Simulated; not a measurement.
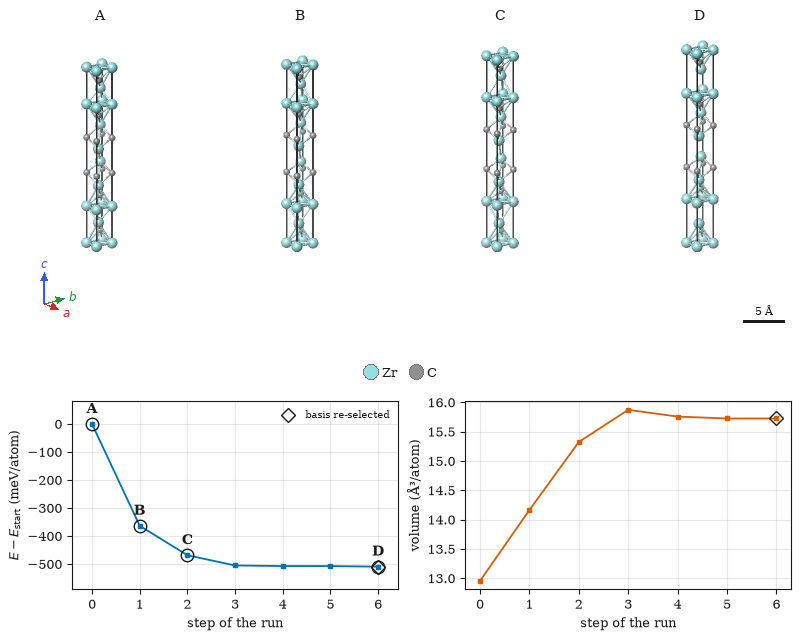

Frames of a relaxation of crystalline Zr₃C₂ (built on the tetradymite_166 type) (coarse preliminary run), marked on the history of the run. A ball-and-stick model of the conventional cell (3 times the calculation's cell), seen slightly off an axis. Lengths and directions refer to the drawn axes.

Case: anti-tetradymite type (R-3m, No. 166).

The calculation used an electronic-structure code, DFT r2SCAN, scalar-relativistic, plane waves, PAW.

Input
```yaml
crystal:
  lattice:
    - [1.5919324627, 0.9191026358, 7.3794144812]
    - [-1.5919324627, 0.9191026358, 7.3794144812]
    - [0.0, -1.8382052717, 7.3794144812]
  atoms:
    - { symbol: Zr, position: [0.0, 0.0, 0.0] }
    - { symbol: Zr, position: [0.2095, 0.2095, 0.2095] }
    - { symbol: Zr, position: [0.7905, 0.7905, 0.7905] }
    - { symbol: C, position: [0.4, 0.4, 0.4] }
    - { symbol: C, position: [0.6, 0.6, 0.6] }
basis:
  ecutwfc: 500
kpoints:
  mp_grid: { grid: [6, 6, 6] }
hamiltonian:
  xc: r2scan
scf:
  occupations: { method: gaussian, width: 0.1 }
  lower_state_search: "off"
output:
  forces: true
  stress: true
  eigenvalues: true
relax:
  adjacent_minimum: "off"
  f_tol: 0.04
  max_steps: 70
  cell: { stress_tol: 0.4 }
```

Launched with:
```bash
dft run input.yaml --threads 1 --pin off --max-ram 2560MiB --backend cpu --events-out ev --progress --plain --runs-dir out
```

Question: What happens along the run?

Answer: After 5 accepted moves (6 points after the start) the energy has fallen by 509 meV per atom. Largest force component: 5.1 eV/Å at the start, 0.0015 eV/Å at the end. The pressure goes from 24.60 to 0.03 GPa. The SCF was repeated once at an unchanged geometry on a basis and grid sized afresh for the cell, which shifted the energy by 2.0 meV per atom at most. The largest moves relative to the cell, 0.41 Å, are those of Zr2 and Zr3. Zr3 goes along −c. By element the largest moves are Zr 0.41 Å, C 0.21 Å. The volume changes by +21.4 %, with a = b 3.184 → 3.344 Å (+5.0 %), c 22.138 → 24.363 Å (+10.0 %). Near-neighbour distances that change, for instance: Zr2–Zr3 2.641 → 3.497 Å, Zr1–Zr1 3.184 → 3.344 Å, Zr1–Zr2 3.301 → 3.240 Å, Zr2–C5 2.232 → 2.268 Å. Near contacts open: Zr2–Zr3 (2.64 → 3.50 Å). Among the angles between lasting bonds that change: Zr3–C4–Zr3 91.0° → 95.0°, Zr1–C4–Zr3 91.9° → 88.1°, Zr1–C4–Zr1 85.0° → 88.7°. The space group stays R-3m (No. 166). Cost: 61 s on 1 thread of Arm Neoverse V2, with other jobs on the host, peak memory 0.56 GiB. Energy changes below include the shifts from bases selected anew. From step 0 to 1: Zr atoms move most (0.20 Å), volume +9.3 %, energy −363 meV per atom. From step 1 to 2: Zr atoms move most (0.08 Å), volume +8.2 %, energy −105 meV per atom. From step 2 to 6: Zr atoms move most (0.12 Å), volume +2.6 %, energy −40.7 meV per atom.

```tsv
step	E − E(0), meV/atom	largest force component, eV/Å	pressure, GPa	volume, Å³/atom	note
0	0.00	5.1054	24.60	12.957	
1	-363.01	1.0849	11.93	14.165	
2	-468.20	1.1302	0.29	15.326	
3	-504.69	0.1611	-1.11	15.875	
4	-506.70	0.0658	-0.44	15.759	
5	-506.87	0.0016	-0.04	15.727	
6	-508.90	0.0015	0.03	15.727	same geometry, new basis
```
